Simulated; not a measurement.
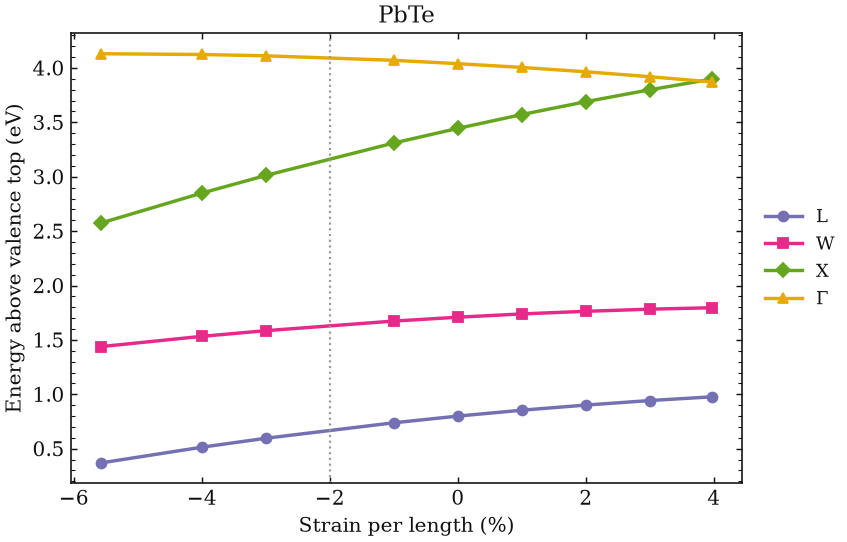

Lowest conduction level at each named k point, counted from the valence-band top at L. The names follow the standardised cell of this lattice; in reduced coordinates of the cell that was run, L is (0.5, 0.5, 0.5), W is (0.5, 0.25, 0.75) and X is (0.5, 0, 0.5). One run is left out (dotted line).

System: rocksalt PbTe, space group Fm-3m, 2 atoms in the primitive cell, relaxed with r2SCAN; unstrained, cubic a = 6.536 Å. All lengths are scaled by the strain listed; symmetry fixes the atoms. Points keep the names and reduced coordinates of the unstrained primitive cell. PBE, built-in PAW set, no spin polarisation, no spin-orbit coupling, 8×8×8 k mesh, 420 eV cutoff, Fermi-Dirac smearing of 0.02 eV.

```
 strain  L (eV)  W (eV)  X (eV)  Γ (eV)
−5.57 %    0.37    1.44    2.58    4.13
   −4 %    0.51    1.53    2.85    4.12
   −3 %    0.60    1.59    3.01    4.11
   −1 %    0.74    1.67    3.31    4.07
    0 %    0.80    1.71    3.44    4.04
   +1 %    0.85    1.74    3.57    4.00
   +2 %    0.90    1.76    3.69    3.97
   +3 %    0.94    1.78    3.80    3.92
+3.97 %    0.98    1.80    3.90    3.87
```

Estimate the values at −2 %.

Fits through the other points give 0.67 eV at L, 1.63 eV at W, 3.17 eV at X and 4.09 eV at Γ (parabolas). The run itself gives 0.67, 1.63, 3.17 and 4.09 eV, within 0.01 eV of the estimates.

How fast do the levels move with strain?

Straight lines through the points have slopes of +63 at L, +37 at W, +138 at X and −28 at Γ (meV for each 1 % of strain). The points bend away from straight lines by up to 0.07 eV, so these are means over the range.

Spin-orbit coupling is left out, which matters for Pb and Te.

Time and hardware: 10 timed runs behind this (PBE single point; inputs of 2 atoms) needed 1.1 to 6.7 s of wall time each (median 1.2 s), on 2 to 4 threads of AMD EPYC 7R13 (Zen 3) or Arm Neoverse N1 (where recorded). Launch command of the longest: `dft run input.yaml --threads 2 --pin off --max-ram 2211MiB --backend cpu --events-out ev --progress --plain --runs-dir out`. Some hosts were shared with other jobs. The program was a development build.
